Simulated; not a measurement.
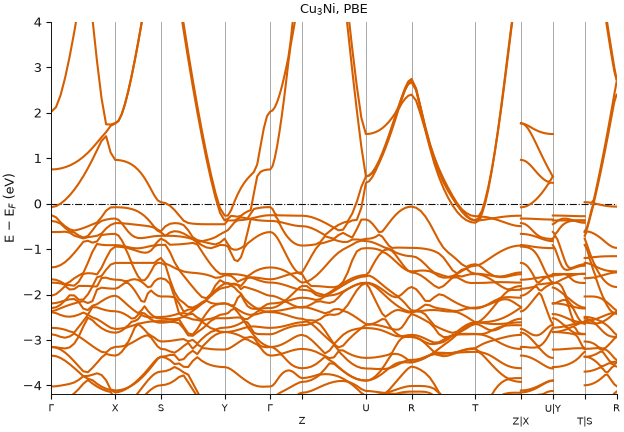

Write a caption that states what the plot shows.

Band structure of Cu3Ni, space group Pmmm (No. 47), 4 atoms in the cell. Computed with an electronic-structure code: DFT PBE, scalar-relativistic, plane waves, PAW, no spin polarisation, 18×14×10 k mesh, 420 eV cutoff. Energies are counted from the Fermi level.

A metal: bands cross the Fermi level along this path. At R the nearest levels lie 0.07 eV below and 2.40 eV above the Fermi level.

The run has no spin polarisation, so a magnetic state may lie lower. The structure is an invented one, so it need not be a known or stable phase.

Cost: the PBE single point behind this (4 atoms in its input) needed 80 s of wall time on one thread of AMD EPYC 9R45 (Zen 5), with a peak memory of 1.3 GiB. The host was shared, and the program was a development build.
